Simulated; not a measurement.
System: TeMoS (slab).

```
CELL_PARAMETERS angstrom
3.32720 0.00000 0.00000
-1.66360 2.88144 0.00000
0.00000 0.00000 24.27922
ATOMIC_POSITIONS crystal
Mo 0.00000 0.00000 0.26396
S 0.33333 0.66667 0.32482
Te 0.33333 0.66667 0.18534
Mo 0.33333 0.66667 0.52919
S 0.00000 0.00000 0.58999
Te 0.00000 0.00000 0.45043
```

Computed without spin polarisation.

These are results of DFT PBE+D3(BJ), scalar-relativistic, plane waves, PAW, not measurements.

Q: What can the converged valence pseudo-density and electron localisation function tell about the bonding?

A: Mo–S (2.42 Å): ρ is about 0.59 e/Å³ halfway; the ELF peaks at about 0.85 in the valence shell of S, 0.8 Å from its nucleus, and is about 0.45 at the midpoint.
Te–Mo (2.71 Å): ρ is about 0.46 e/Å³ halfway; the ELF is about 0.55 at the midpoint.

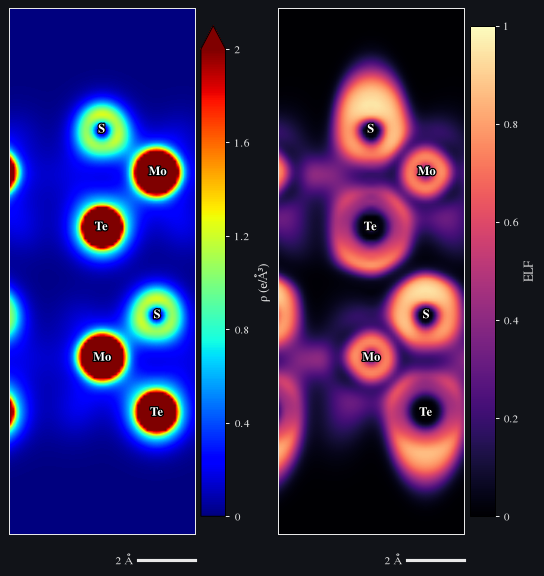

Computed valence pseudo-density and electron localisation function on the (110) plane of the calculation cell, a cut from vacuum to vacuum, in this order. 

Core electrons are frozen (PAW), and the valence fields are smoothed inside the atomic spheres.

Cost: the PBE+D3(BJ) relaxation behind this (6 atoms in its input) took 94 s of wall time on one thread of AMD EPYC 7R43 (Zen 3), with a peak memory of 0.54 GiB. Launch command: `dft run input.yaml --threads 1 --pin off --max-ram 3072MiB --backend cpu --events-out ev --progress --plain --runs-dir out`. The host was shared with other jobs. The program was a development build.
